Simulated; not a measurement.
# RbYbO2 (NaFeO2 type): which electronic and magnetic state is lowest

Aim: start RbYbO2 (NaFeO2 type) from several magnetic orders or shell fillings at one geometry and see which ends lowest.

Program: an electronic-structure code. Level of theory: DFT PBE+U (U_eff = 6 eV on Yb 4f), scalar-relativistic, plane waves, PAW. These are calculated values, not measurements.

7 further runs of the same task are left out: 5 that didn't finish, 2 set aside as unsound or not needed. Runs told in other sessions of the task aren't counted.

### 1 The system as given

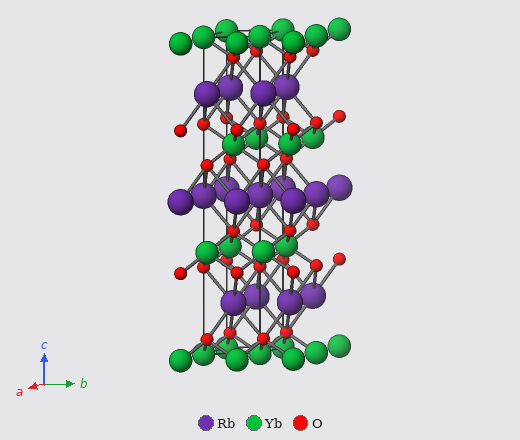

The starting structure, seen slightly off an axis (rubidium purple, ytterbium green, oxygen red). 2×2×1 cells are drawn. Atoms on the faces are drawn again on the opposite ones. The cell drawn here is the conventional one.

Coordinates:

```cif
data_structure
_symmetry_space_group_name_H-M 'P 1'
_symmetry_Int_Tables_number 1
_cell_length_a 6.7016
_cell_length_b 6.7016
_cell_length_c 6.7016
_cell_angle_alpha 29.497
_cell_angle_beta 29.497
_cell_angle_gamma 29.497
_cell_volume 64.58
loop_
_atom_site_label
_atom_site_type_symbol
_atom_site_fract_x
_atom_site_fract_y
_atom_site_fract_z
_atom_site_occupancy
Rb1 Rb 0.50000 0.50000 0.50000 1
Yb1 Yb 0.00000 0.00000 0.00000 1
O1 O 0.27461 0.27461 0.27461 1
O2 O 0.72539 0.72539 0.72539 1
```

Origin of the cell: volume kept, shape and atoms relaxed. At PBE+U (U_eff = 6 eV on Yb 4f), an earlier run found 3.89 GPa for this cell of 16.146 Å³/atom (8×8×8 mesh), gap on the mesh 2.10 eV, spin moments in the atoms' spheres Yb 0.96 μB. The cell is compressed at this level.

### 2 No spin polarisation

The input, input.yaml:

```yaml
crystal:
  lattice:
    - [1.7060429759, 0.9849843714, 6.4054801935]
    - [-1.7060429759, 0.9849843714, 6.4054801935]
    - [0.0, -1.9699687427, 6.4054801935]
  atoms:
    - { symbol: Rb, position: [0.5, 0.5, 0.5] }
    - { symbol: Yb, position: [0.0, 0.0, 0.0] }
    - { symbol: O, position: [0.2746071033, 0.2746071033, 0.2746071033] }
    - { symbol: O, position: [0.7253928967, 0.7253928967, 0.7253928967] }
basis:
  ecutwfc: 420
  ecutrho_ratio: 4
kpoints:
  mp_grid: { grid: [8, 8, 8] }
hamiltonian:
  xc: pbe
  hubbard: { sites: [{ species: Yb, l: f, u_eff: 6.0 }] }
scf:
  occupations: { method: gaussian, width: 0.05 }
output:
  forces: true
  stress: true
  eigenvalues: true
  populations: true
  hubbard: { sites: [{ species: Yb, l: f }] }
```

The run is started by

```bash
$ dft run input.yaml --threads 4 --pin off --max-ram 9216MiB --backend cpu --events-out ev --progress --plain --runs-dir out
```

What it wrote, cut to the lines that bear on the results:

```text
Warning: RAYON_NUM_THREADS=4 ignored (pool sized by the plan → 4); use --threads N
[...]
Rb: projections on atomic orbitals take those of the free atom [Ar 3d10] 4s2 4p6 5s1, of charge +0.00 (hamiltonian.pseudopotentials.projection_atoms); the dataset's partial waves leave at most 2.5e-6 of an orbital's norm unspanned inside its sphere
Yb: projections on atomic orbitals take those of the free atom [Kr 4d10] 4f14 5s2 5p6 5d0 6s2, of charge +0.00 (hamiltonian.pseudopotentials.projection_atoms); the dataset's partial waves leave at most 1.5e-4 of an orbital's norm unspanned inside its sphere
O: projections on atomic orbitals take those of the free atom [He] 2s2 2p4, of charge +0.00 (hamiltonian.pseudopotentials.projection_atoms); the dataset's partial waves leave at most 1.9e-8 of an orbital's norm unspanned inside its sphere
[...]
Pseudopotentials: kind: paw
Pseudopotential: Rb, paw, valence charge 9, recommended cutoff 420 eV (normal), Rb.paw
Pseudopotential: Yb, paw, valence charge 24, recommended cutoff 420 eV (normal), Yb.paw
Pseudopotential: O, paw, valence charge 6, recommended cutoff 420 eV (normal), O.paw
Functional definition: PBE
[...]
Crystal: 4 atoms, lattice volume = 64.584 Å³
Basis set: ecut = 420 eV, 1245 PW (Γ), FFT grids on a1−a3, a2−a3, a3, exchange–correlation on 48×48×90 points (8 copies of the dense FFT grid, shifted against one another)
[...]
SCF iter   1: F=—  HF=-18201.362097 eV  |F-HF|=—  |Δ(HF+E_count)|=         —  Δρ=9.74e-2  dr2=9.88e0  ethr=3.10e-3  ⟨swp⟩=8.3  Hψ=9409  notcnv=0
[...]
SCF iter  15: F=-18199.776123 eV  HF=-18199.776123 eV  |F-HF|=2.01e-8  |Δ(HF+E_count)|=   5.52e-7  Δρ=8.52e-6  dr2=5.00e-8  ethr=2.22e-10  ⟨swp⟩=6.4  Hψ=11569  notcnv=0
[...]
SCF converged after 15 iterations
Free energy (F): -18199.776123 eV
[...]
E sigma→0 (E₀):  -18199.773693 eV
Entropy (-TS):   -0.004861 eV (-1.215 meV/atom)
Fermi energy:    10.067055 eV
[...]
--- Forces (eV/Å), atoms counted from 1 ---
  atom   1  Rb    -0.00000000     0.00000000     0.00000000
  atom   2  Yb     0.00000000     0.00000000     0.00000000
  atom   3  O     -0.00000000    -0.00000000    -0.29467955
  atom   4  O      0.00000000     0.00000000     0.29467955
[...]
--- Stress (GPa, compression-positive) ---
        7.073898       0.000000       0.000000
        0.000000       7.073898      -0.000000
        0.000000      -0.000000       4.609319
  P = ⅓ Tr σ = 6.2524 GPa (62.524 kbar)
--- Band table (eV; the first three rows and the last of 65) ---
[... band rows left out ...]
[...]
Occupation matrices written to <dir>
--- Löwdin populations: 4 sites ---
  site symbol       q [e]
     0     Rb      8.0205
     1     Yb     23.4775
     2      O      6.6701
     3      O      6.6701
  spilling = 0.003599 (of n_electrons = 45.000000)
--- Occupation matrices: 1 shell (run DFT+U table (all-electron-ortho-atomic); ε = 5.43e-3) ---
  Yb1 f_4F: site group D3d (-3m)
  Yb1 f_4F -      Tr n = 6.6902  λ = 0.702 0.997 0.997 0.998 0.998 0.999 0.999  [y(3x2-y2) 0.54 A2u(1.00) | 6× xz2 0.17 Eu(0.67)]
  Tr n, λ and their labels are of the run-group-symmetrised matrices; stabiliser: 24 of 24 elements of G0×{1,Θ} (closed), max defect 5.2e-15 at τ = 1.2e-3
```

Run time: 14 s. Hardware: 4 threads of AMD EPYC (Zen 3), shared host; peak memory 0.55 GiB.

Result: volume 16.146 Å³/atom, pressure 6.25 GPa, no gap.

### 3 Seeding on a coarse mesh: small parallel starting moments

input.yaml, as its differences from that of step 2:

```diff
@@ -7,3 +7,3 @@
     - { symbol: Rb, position: [0.5, 0.5, 0.5] }
-    - { symbol: Yb, position: [0.0, 0.0, 0.0] }
+    - { symbol: Yb, position: [0.0, 0.0, 0.0], spin: 0.5 }
     - { symbol: O, position: [0.2746071033, 0.2746071033, 0.2746071033] }
@@ -14,3 +14,3 @@
 kpoints:
-  mp_grid: { grid: [8, 8, 8] }
+  mp_grid: { grid: [5, 5, 5] }
 hamiltonian:
@@ -26 +26,3 @@
   hubbard: { sites: [{ species: Yb, l: f }] }
+magnetization:
+  spin_polarized: true
```

The run is started by

```bash
$ dft run input.yaml --threads 4 --pin off --max-ram 9216MiB --backend cpu --events-out ev --progress --plain --runs-dir out
```

What it wrote, cut to the lines that bear on the results:

```text
Warning: RAYON_NUM_THREADS=4 ignored (pool sized by the plan → 4); use --threads N
[...]
Rb: projections on atomic orbitals take those of the free atom [Ar 3d10] 4s2 4p6 5s1, of charge +0.00 (hamiltonian.pseudopotentials.projection_atoms); the dataset's partial waves leave at most 2.5e-6 of an orbital's norm unspanned inside its sphere
Yb: projections on atomic orbitals take those of the free atom [Kr 4d10] 4f14 5s2 5p6 5d0 6s2, of charge +0.00 (hamiltonian.pseudopotentials.projection_atoms); the dataset's partial waves leave at most 1.5e-4 of an orbital's norm unspanned inside its sphere
O: projections on atomic orbitals take those of the free atom [He] 2s2 2p4, of charge +0.00 (hamiltonian.pseudopotentials.projection_atoms); the dataset's partial waves leave at most 1.9e-8 of an orbital's norm unspanned inside its sphere
[...]
[... 1 set-up line as earlier in the session ...]
[...]
        0.000000      -0.000000       3.890757
  P = ⅓ Tr σ = 3.8932 GPa (38.932 kbar)
--- Band table (eV; the first three rows and the last of 38) ---
[...]
Occupation matrices written to <dir>
--- Löwdin populations: 4 sites ---
  site symbol       q [e]    m [muB]
     0     Rb      8.0285     0.0012
     1     Yb     23.2741     0.9307
     2      O      6.7506     0.0301
     3      O      6.7506     0.0301
  spilling = 0.004360 (of n_electrons = 45.000000)
--- Occupation matrices: 1 shell (run DFT+U table (all-electron-ortho-atomic); ε = 1.84e-4) ---
  Yb1 f_4F: site group D3d (-3m)
  Yb1 f_4F up     Tr n = 6.9836  λ = 0.997 0.997 0.997 0.998 0.998 0.998 0.998  [y(3x2-y2) 0.57 A2u(1.00) | 2× z(x2-y2) 0.40 Eu(1.00) | x(x2-3y2) 1.00 A1u(1.00) | 3× xz2 0.26 Eu(0.67)]
  Yb1 f_4F dn     Tr n = 6.0414  λ = 0.053 0.998 0.998 0.998 0.998 0.998 0.998  [z3 0.51 A2u(1.00) | 2× z(x2-y2) 0.37 Eu(1.00) | x(x2-3y2) 1.00 A1u(1.00) | 3× xz2 0.25 Eu(0.67)]
  Tr n, λ and their labels are of the run-group-symmetrised matrices; stabiliser: 12 of 24 elements of G0×{1,Θ} (closed), max defect 5.1e-15 at τ = 3.9e-5
```

Run time: 39 s. Hardware: 4 threads of AMD EPYC (Zen 3), shared host; peak memory 0.47 GiB.

Read off: volume 16.146 Å³/atom, pressure 3.89 GPa, gap on the mesh 2.11 eV, spin moments in the atoms' spheres Yb 0.96 μB.

### 4 Small parallel starting moments

input.yaml, as its differences from that of step 3:

```diff
@@ -14,3 +14,3 @@
 kpoints:
-  mp_grid: { grid: [5, 5, 5] }
+  mp_grid: { grid: [8, 8, 8] }
 hamiltonian:
@@ -20,2 +20,3 @@
   occupations: { method: gaussian, width: 0.05 }
+  lower_state_search: "off"
 output:
@@ -28 +29,7 @@
   spin_polarized: true
+checkpoint:
+  read: start.run
+  write: ck
+  compress: false
+  write_wavefunctions: false
+  write_every: 100000
```

start.run holds the state that an earlier run reached from these same starting moments.

The run is started by

```bash
$ dft run input.yaml --threads 4 --pin off --max-ram 9216MiB --backend cpu --events-out ev --progress --plain --runs-dir out
```

What it wrote:

```text
Warning: RAYON_NUM_THREADS=4 ignored (pool sized by the plan → 4); use --threads N
basis.fft_grid_basis auto: the FFT boxes are laid along the combinations [[1, 0, -1], [0, 1, -1], [0, 0, 1]] of the cell's own vectors, 3.412, 3.412 and 6.702 Å long. The dense box has 24×24×45 points. Along the cell's own vectors, as sized, it would have 45×45×45, 3.52 times as many. Of the 12 symmetry operations that the crystal satisfies within crystal.symmetry.tolerance (time reversal apart; of a slab, those that keep its plane) the dense box along the cell's own vectors carries 12, and the one as laid loses 8 of those. basis.fft_grid_basis: typed keeps the cell's own vectors: state it where this run's energies or levels are differenced outside the engine with another run's, or held beside a run that keeps those vectors.
Rb: projections on atomic orbitals take those of the free atom [Ar 3d10] 4s2 4p6 5s1, of charge +0.00 (hamiltonian.pseudopotentials.projection_atoms); the dataset's partial waves leave at most 2.5e-6 of an orbital's norm unspanned inside its sphere
Yb: projections on atomic orbitals take those of the free atom [Kr 4d10] 4f14 5s2 5p6 5d0 6s2, of charge +0.00 (hamiltonian.pseudopotentials.projection_atoms); the dataset's partial waves leave at most 1.5e-4 of an orbital's norm unspanned inside its sphere
O: projections on atomic orbitals take those of the free atom [He] 2s2 2p4, of charge +0.00 (hamiltonian.pseudopotentials.projection_atoms); the dataset's partial waves leave at most 1.9e-8 of an orbital's norm unspanned inside its sphere
Engine: dft, x86_64-unknown-linux-gnu
[... 5 set-up lines as earlier in the session ...]
  parameter kappa = 0.804
  parameter beta = 0.06672455060314922
  exchange = pbe_x(kappa = kappa, mu = beta*pi^2/3)
  correlation = pbe_c(beta = beta)
Crystal: 4 atoms, lattice volume = 64.584 Å³
Basis set: ecut = 420 eV, 1245 PW (Γ), FFT grids on a1−a3, a2−a3, a3, exchange–correlation on 48×48×90 points (8 copies of the dense FFT grid, shifted against one another)
Bands: 28, of which v1, the nominal top of the filled ones, is band 23 counted from 1 (22 counted from 0)
Symmetry: 12 space group operations
Space group: R-3m (ITA 166), of the structure as read, at distance tolerance 4.0e-5 Å
Magnetic group: BNS 166.97 (UNI 1327), of the structure as read, at distance tolerance 4.0e-5 Å
k-points: 65 of 512
Non-local potential: Rb, projectors of the file, l = 0: 3, l = 1: 2, l = 2: 2
Non-local potential: Yb, projectors of the file, l = 0: 3, l = 1: 2, l = 2: 2, l = 3: 3
Non-local potential: O, projectors of the file, l = 0: 2, l = 1: 2, l = 2: 1
PAW form: soft (Blöchl's): semilocal exchange-correlation on the pseudo side does not see the compensation charge
PAW one-centre angular grid: Rb, 110 points (default); XC on 64 Gauss nodes
PAW one-centre angular grid: Yb, 590 points (default); XC on 64 Gauss nodes
PAW one-centre angular grid: O, 110 points (default); XC on 64 Gauss nodes
Initial density: read from a saved state, or passed on in memory by an earlier SCF of this step, an earlier step, the calling program or the single point that the run made first
Starting moments: Σ|m| = 0.5 μB on 1 of 4 sites; this step starts from the density that it was given
Initial wavefunctions: pseudopotential atomic-orbital guess
Functional: x = pbe(κ = 0.804, μ = 0.2195149727645171), c = pbe(β = 0.06672455060314922)
iter 1 solved again at ethr=3.70e-7 eV; its pass at ethr=3.10e-3 eV (dr2=1.67e-4 eV) is discarded
SCF iter   1: F=—  HF=-18201.026616 eV  |F-HF|=—  |Δ(HF+E_count)|=         —  Δρ=3.90e-5 (↑3.90e-5 ↓3.88e-5)  dr2=3.87e-6  dr2_m=5.32e-11  M=1.000 μB ∫|m|=1.023 μB  β_m=0.30  ethr=3.70e-7  ⟨swp⟩=4.3  Hψ=30367  notcnv=0
preconditioner: auto → Resta (q_TF=auto, 2.569 Å⁻¹)  ε∞=5.0  [insulator: Δε(μ)=2.098 eV  Ē_g=15.221 eV  σ=0.050 eV  W_gap=1.00  n_scr=22 (ndim 8)  ℏωp=30.3 eV  f_vac=0.030  D(μ)=0.00/eV (n_scr^D=0)  ε∞_Penn≈5.0]
spin=Collinear: Resta preconditioning applied to the charge; magnetization (m = ρ↑ − ρ↓) channel mixes plain (no charge-response kernel on spin).
SCF iter   2: F=—  HF=-18201.026616 eV  |F-HF|=—  |Δ(HF+E_count)|=   3.50e-7  Δρ=1.73e-5 (↑1.71e-5 ↓1.73e-5)  dr2=6.01e-7  dr2_m=2.20e-9  M=1.000 μB ∫|m|=1.023 μB  β_m=0.38  ethr=8.61e-9  ⟨swp⟩=2.0  Hψ=5904  notcnv=0
SCF iter   3: F=—  HF=-18201.026616 eV  |F-HF|=—  |Δ(HF+E_count)|=   4.33e-8  Δρ=9.69e-6 (↑9.13e-6 ↓9.69e-6)  dr2=1.31e-7  dr2_m=1.06e-9  M=1.000 μB ∫|m|=1.023 μB  β_m=0.61  ethr=2.22e-10  ⟨swp⟩=7.8  Hψ=20275  notcnv=0
SCF iter   4: F=-18201.026616 eV  HF=-18201.026616 eV  |F-HF|=6.13e-8  |Δ(HF+E_count)|=   4.44e-8  Δρ=5.02e-6 (↑2.90e-6 ↓5.02e-6)  dr2=3.24e-8  dr2_m=9.78e-10  M=1.000 μB ∫|m|=1.023 μB  ethr=2.22e-10  ⟨swp⟩=5.6  Hψ=15482  notcnv=0
SCF 1 converged in 4 iterations: F = -18201.026616 eV  dr2 = 3.24e-8
SCF converged after 4 iterations
Magnetization: 1.0000 μB (23.0000 up, 22.0000 down)
Absolute magnetization: 1.0214 μB (∫|ρ↑−ρ↓|, with the PAW one-centre terms)
Spin contamination: 0.0003 ħ² per cell (⟨S²⟩ above its minimum at these occupations)
Per-site moments (μB) at R_I (Å): [(0.001097414786725836, 1.1800103823720203), (0.9574876206588322, 0.936503071461593), (0.015545060612241446, 0.9365030714615932), (0.015545060612241425, 0.936503071461593)]
Free energy (F): -18201.026616 eV
Harris-Foulkes:  -18201.026616 eV  (|F-HF|=6.13e-8)
Internal energy: -18201.026616 eV  (E = F + TS)
E sigma→0 (E₀):  -18201.026616 eV
Fermi energy:    10.962148 eV
--- Per-component energies (eV) ---
  E_band       = -42.558402
  E_kinetic    = 921.316033
  E_local      = -8295.169968  (includes V_loc(G=0)·N_el)
  E_nonlocal   = 766.484554
  E_hartree    = 3546.802788
  E_xc         = -454.653345
  E_vxc        = -545.916793  (∫ρ·V_xc dr)
  E_hubbard    = 0.234495  (on-site DFT+U / exact-exchange correction)
  E_vhub       = -38.605808  (the Hubbard potential's part of the band-sum identity)
  E_paw        = -10258.183682  (= ΣΔE_a)
  E_vpaw       = 55.706683  (= ΣTr[D̂ρ^β])
  E_aug_tail   = 0.004853  (compensation charges beyond the density's cutoff)
  E_ewald      = -4427.862345
  E_smearing   = -0.000000  (= −TS)
  E_closure    = 0.000000  (closes the sum)
  Σ components = -18201.026616   (vs F -18201.026616, Δ=0.00e0)
--- Forces (eV/Å), atoms counted from 1 ---
  atom   1  Rb    -0.00000000    -0.00000000     0.00000000
  atom   2  Yb    -0.00000000     0.00000000     0.00000000
  atom   3  O      0.00000000    -0.00000000    -0.00097308
  atom   4  O     -0.00000000     0.00000000     0.00097308
  max |Σ_I F_I| component: 2.31e-18 eV/Å
--- Stress (GPa, compression-positive) ---
        3.881518       0.000000       0.000000
        0.000000       3.881518       0.000000
        0.000000       0.000000       3.900911
  P = ⅓ Tr σ = 3.8880 GPa (38.880 kbar)
--- Band table (eV; the first three rows and the last of 130) ---
  k-point 0 ↑: bands = ["-41.3793", "-15.9803", "-13.4700", "-12.9657", "-12.9657", "-6.1938", "-5.2979", "0.2078", "0.8425", "0.8425", "4.0328", "5.1207", "5.1207", "5.1802", "5.2562", "5.3156", "5.3156", "6.9921", "7.7920", "7.7920", "9.7018", "9.8497", "9.8497", "13.6804", "15.2465", "16.3823", "16.3823", "17.5114"]
  k-point 1 ↑: bands = ["-41.3745", "-15.9367", "-13.4345", "-13.0994", "-12.9866", "-6.0349", "-5.3600", "0.2166", "0.5198", "0.7728", "4.0219", "5.1174", "5.1326", "5.1570", "5.2634", "5.2962", "5.3169", "7.2478", "7.8588", "7.9111", "9.2993", "9.6549", "9.7060", "14.3357", "15.5965", "16.2249", "16.7484", "17.3548"]
  k-point 2 ↑: bands = ["-41.3627", "-15.8285", "-13.4200", "-13.3259", "-13.0368", "-5.7468", "-5.4494", "-0.1693", "0.2581", "0.6105", "4.0066", "5.1047", "5.1304", "5.1653", "5.2696", "5.2850", "5.3243", "7.5511", "7.8981", "8.1532", "8.6291", "9.4289", "9.5886", "15.1892", "15.2816", "16.6501", "17.2589", "17.4534"]
  k-point 64 ↓: bands = ["-40.9647", "-15.9847", "-13.2178", "-12.6608", "-12.6608", "-6.3009", "-5.0509", "0.1744", "0.8433", "0.8433", "5.5638", "5.5638", "5.5887", "5.9585", "5.9812", "5.9812", "7.5125", "7.8748", "7.8748", "8.6852", "9.8304", "9.8304", "12.1486", "14.4822", "15.5855", "16.6181", "16.6181", "17.0647"]
Occupation matrices written to <dir>
--- Löwdin populations: 4 sites ---
  site symbol       q [e]    m [muB]
     0     Rb      8.0287     0.0012
     1     Yb     23.2735     0.9308
     2      O      6.7505     0.0300
     3      O      6.7505     0.0300
  spilling = 0.004371 (of n_electrons = 45.000000)
--- Occupation matrices: 1 shell (run DFT+U table (all-electron-ortho-atomic); ε = 2.00e-2, under-converged) ---
  Yb1 f_4F: site group D3d (-3m)
  Yb1 f_4F up     Tr n = 6.9836  λ = 0.997 0.997 0.997 0.998 0.998 0.998 0.998  [7× z3 0.14 Eu(0.57)]
  Yb1 f_4F dn     Tr n = 6.0414  λ = 0.053 0.998 0.998 0.998 0.998 0.998 0.998  [z3 0.51 A2u(1.00) | 6× xz2 0.17 Eu(0.67)]
  Tr n, λ and their labels are of the run-group-symmetrised matrices; stabiliser: 12 of 24 elements of G0×{1,Θ} (closed), max defect 5.1e-15 at τ = 6.9e-3
```

Wall time 13 s (4 threads of AMD EPYC (Zen 3), shared host); peak memory 0.63 GiB.

Read off: volume 16.146 Å³/atom, pressure 3.89 GPa, mesh gap 2.10 eV, spin moments in the atoms' spheres Yb 0.96 μB.

### 5 The magnetic starts side by side

Energies have the smearing extrapolated to zero.

| start | from the base state (meV/atom) | gap (eV) | pressure (GPa) | moments in spheres (μB) |
| --- | --- | --- | --- | --- |
| ferromagnetic | 0.0 | 2.10 | 3.89 | Yb 0.96 |
| no spin polarisation | 313.2 | metal | 6.25 | none |
| small parallel starting moments | 0.0 | 2.10 | 3.89 | Yb 0.96 |

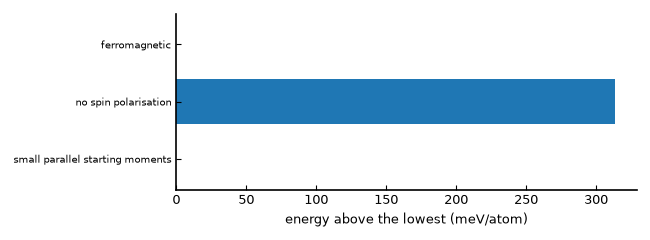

Energy of each magnetic start above the lowest.

### 6 Results

```
             quantity                  value
lowest magnetic start          ferromagnetic
   next in this table  313.2 meV/atom higher
```

What this shows: The lowest state comes from the start «ferromagnetic», matched within 0.3 meV/atom by «small parallel starting moments»; the next lies 313.2 meV/atom higher and is the one without spin polarisation. No antiferromagnetic order was run. With a Hubbard U or exact exchange the result depends on the state in which the open shell ends, and a lower one can't be excluded. Spin–orbit coupling is left out, though the cell holds Yb; it splits the 4f levels.
